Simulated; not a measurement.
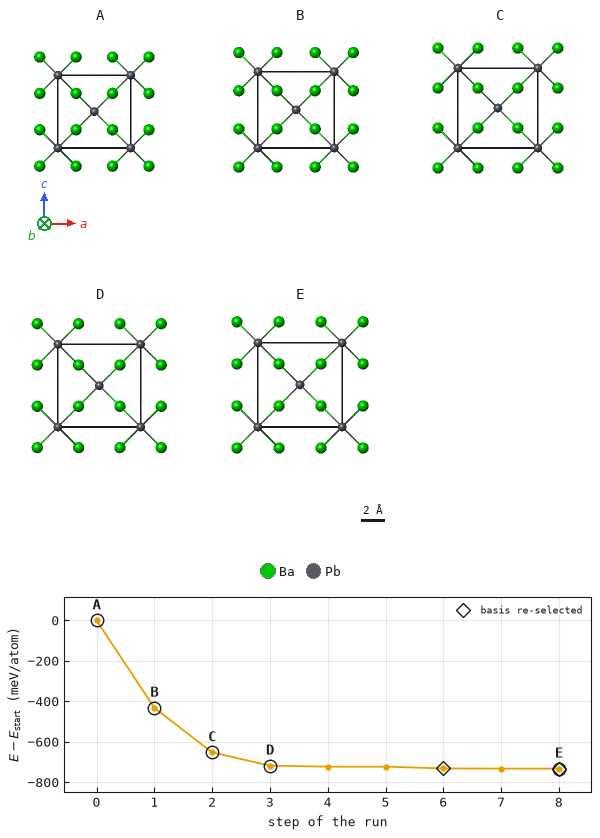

Frames of a relaxation of a crystal of Ba$_{2}$Pb (built on the Cu2O-224 type type), marked on the history of the run. A ball-and-stick model of the cell of the calculation, seen along the b axis.

Theory: DFT, PBEsol, plane waves, PAW.

Input
```yaml
crystal:
  lattice:
    - [6.50421119, 0.0, 0.0]
    - [0.0, 6.50421119, 0.0]
    - [0.0, 0.0, 6.50421119]
  atoms:
    - { symbol: Ba, position: [0.25, 0.25, 0.75] }
    - { symbol: Ba, position: [0.75, 0.25, 0.25] }
    - { symbol: Ba, position: [0.25, 0.75, 0.25] }
    - { symbol: Ba, position: [0.75, 0.75, 0.75] }
    - { symbol: Pb, position: [0.5, 0.5, 0.5] }
    - { symbol: Pb, position: [0.0, 0.0, 0.0] }
kpoints:
  mp_grid: { grid: [4, 4, 4] }
hamiltonian:
  xc: pbesol
scf:
  occupations: { method: fermi_dirac, width: 0.03 }
relax:
  f_tol: 0.01
  cell: {}
  max_steps: 120
```

Command:
```bash
dft run input.yaml --threads 2 --pin off --max-ram 2211MiB --backend cpu --events-out ev --progress --plain --runs-dir out
```

**What happens along the run?**

Over 6 accepted moves (8 points after the start) the energy falls by 732 meV per atom. All forces vanish by symmetry, so only the cell relaxes. Pressure: 13.43 GPa at the start and 0.05 GPa at the end. The SCF was repeated twice at an unchanged geometry on a basis and grid sized afresh for the cell, which shifted the energy by 8.6 meV per atom at most. The atoms keep their places relative to the cell (all moves are under 0.005 Å). Cell: a = b = c 6.504 → 7.519 Å (+15.6 %). Volume +54.5 %. Some distances before and after: Ba1–Pb5 2.816 → 3.256 Å. The space group stays Pn-3m (No. 224). Cost: 35 s on 2 threads of Arm Neoverse V2 (shared host), peak memory 0.72 GiB. From step 0 to 1: volume +15.3 %, energy −431 meV per atom. From step 1 to 2: volume +14.6 %, energy −221 meV per atom. From step 2 to 3: volume +10.7 %, energy −65.4 meV per atom. From step 3 to 8: volume +5.5 %, energy −14.7 meV per atom.
